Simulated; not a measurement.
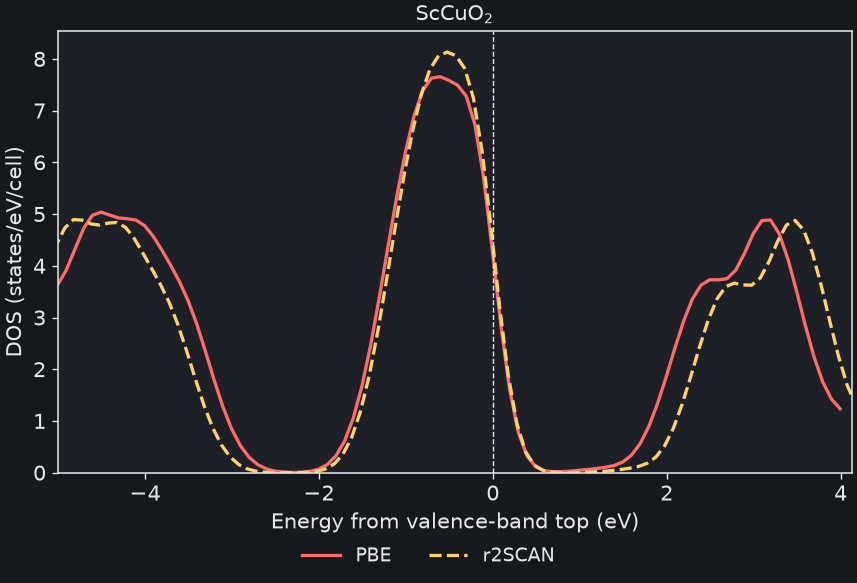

Total densities of states of ScCuO2, space group R-3m, 4 atoms in the primitive cell, relaxed with r2SCAN, then under +1.5 % hydrostatic strain (a = 3.225 Å, c = 14.996 Å (hexagonal axes)), by two methods on the same cell. The DOS curves are built from the levels of the k mesh with Gaussians 0.55 eV wide, which also blur the band edges; ripples of that width can come from the mesh. Each is counted from its own valence-band top.

How do the methods compare?

Answer. PBE gives a gap of 0.73 eV and r2SCAN gives a gap of 1.15 eV.

Settings. PBE: built-in PAW set, no spin polarisation, no spin-orbit coupling, 10×10×10 k mesh, 420 eV cutoff, Fermi-Dirac smearing of 0.02 eV. r2SCAN: built-in PAW set, no spin polarisation, no spin-orbit coupling, 10×10×10 k mesh, 500 eV cutoff, fixed occupations.

Gaps are the smallest over all k points computed. The cell is at −6 GPa in r2SCAN and −2 GPa in PBE. LDA, GGA and most meta-GGA functionals understate gaps. The cell was built by a generator and needn't be a form met in nature. r2SCAN: the PAW data sets were made with another functional.

Wall times with 4 atoms in the input: PBE single point, 2.5 s on 4 threads of Arm Neoverse V1; r2SCAN single point, 21 s on 2 threads of Arm Neoverse N1. Each time covers all that its run computed. The hosts were shared with other jobs. The program was a development build.
